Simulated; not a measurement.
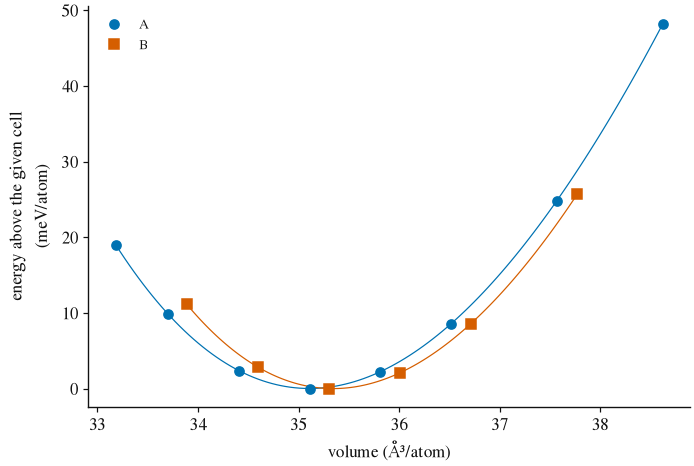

The figure compares two calculations of the energy against volume, each curve from its own zero. The first is for LaSb, space group Fm-3m (No. 225) (cell built by us, not taken from a database).

The cell holds 2 atoms.

Calculation: plane-wave density functional theory, PAW datasets, Gaussian smearing 0.05 eV: equation of state, the given cell scaled in volume with shape and atoms relaxed at each volume (as far as symmetry leaves them free); third-order Birch-Murnaghan fit. Level: r2SCAN, no spin polarisation.

PAW set soft_2; wave cutoff 500 eV; k mesh 10×10×10; symmetry use detected.

In the second, the level changes from r2SCAN to PBE, each curve being scaled from that level's own relaxed cell. The second calculation uses wave cutoff 420.0 eV.

### Which of A and B is the second calculation, and what did the change do?

A. The equilibrium volume falls from 35.34 to 35.11 Å³/atom (−0.7 %) and the bulk modulus falls from 55.4 to 52.0 GPa (−6.1 %).

V0 and the bulk modulus come from third-order Birch–Murnaghan fits.

Wall times with 2 atoms in the input, where recorded: r2SCAN single point (6 runs), 2.9 to 15 s each on 2 threads of Intel Xeon Platinum 8488C (Sapphire Rapids); PBE single point (8 runs), 3.2 to 20 s each on 2 threads of Arm Neoverse N1. This isn't a like-for-like benchmark. The hosts were shared, and the program was a development build.
